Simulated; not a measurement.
Os (Fm-3m, No. 225): the end point of a relaxation with DFT, PBE, plane waves (420 eV) with PAW, scalar-relativistic; the starting structure was generated, so it need not be a known form of this composition.

```
CELL_PARAMETERS angstrom
3.85742 0.00000 0.00000
0.00000 3.85742 0.00000
0.00000 0.00000 3.85742
ATOMIC_POSITIONS crystal
Os 0.00000 0.00000 0.00000
Os 0.00000 0.50000 0.50000
Os 0.50000 0.00000 0.50000
Os 0.50000 0.50000 0.00000
```

Question: What will a Z-contrast image along [001] show? Simulated incoherent Z contrast: every atom adds Z^1.7 spread by a probe of 0.91 Å full width; channelling and multiple scattering are left out. The probe carries 25 % of its weight in a tail 2.5 times as wide. Shot noise was added.

Answer: The columns repeat on a square net with a repeat of 1.93 Å (plane group p4mm). All columns are alike (Os). The shortest distance between visible columns is 1.93 Å in projection. Along the beam the structure repeats every 3.86 Å (by the cell; the image doesn't show it).

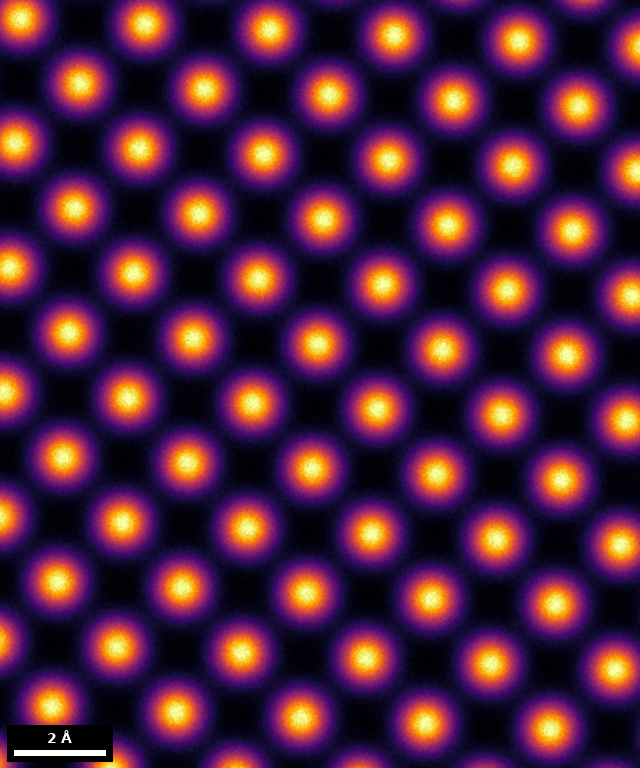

The simulated image.

The PBE relaxation behind this took 7.3 s on one thread of Intel Xeon Platinum 8259CL (Skylake/Cascade Lake). Command: `dft run input.yaml --threads 1 --pin off --max-ram 3584MiB --backend cpu --events-out ev --progress --plain --runs-dir out`. The host was shared, so the time is rough. The program was a development build.
